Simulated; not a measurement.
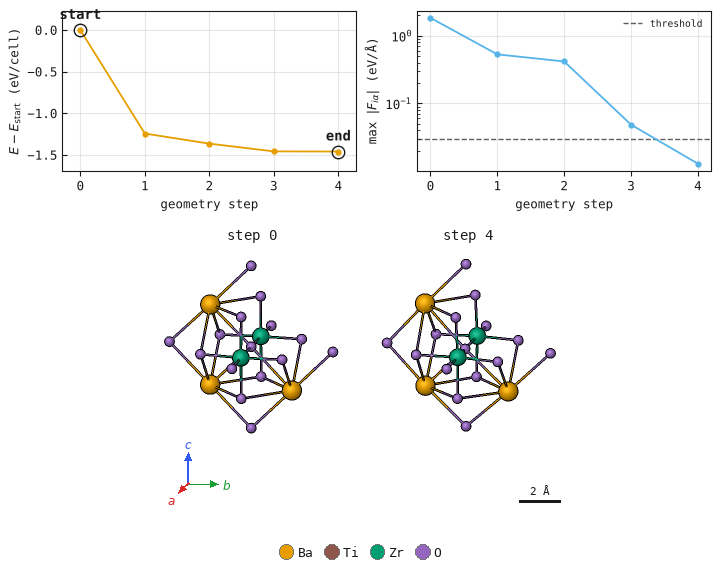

First and last geometry of a relaxation of a defect cell of composition Ba₇TiZr₇O₂₄, with the history of the run. Style: ball-and-stick. Shown: the atoms within 4.2 Å of the atom that moves most (axes of the cell of the calculation (origin shifted)), slightly off an axis.

These are results of DFT, PBEsol, PAW, plane waves, not measurements. (plane-wave cutoff 420 eV; k-point mesh 1 × 1 × 1; mesh shifted by (0.25, 0.25, 0.25); collinear spin; atoms relaxed in a fixed cell; force threshold 0.03 eV/Å; at most 80 steps)

What do the curves and the structures tell?

It converged. The energy falls by 1.459 eV per cell of the calculation in 4 geometry steps. Largest force component: 1.8 eV/Å at the start, 0.013 eV/Å at the end. The largest moves, 0.17 Å, are those of O atoms. Largest moves by element: O 0.17 Å, Ti 0.13 Å, Zr 0.09 Å, Ba 0.08 Å. The lattice vectors keep their values. Some distances before and after: Ba–O 2.974 → 2.847 Å, Ba–O 2.894 → 3.000 Å, Ba–O 2.938 → 3.035 Å, Ba–O 2.947 → 2.857 Å. Among the angles between lasting bonds that change: Zr–O–Zr 178.3° → 169.9°, O–Zr–O 88.5° → 96.8°, O–Zr–O 89.7° → 96.8°. Cost: 60 s on 7 threads of Arm Neoverse-V2, peak memory 1.8 GiB.

Limits of the set-up: the periodic images lie only 8.4 Å apart, so the values are limited by the cell's size.
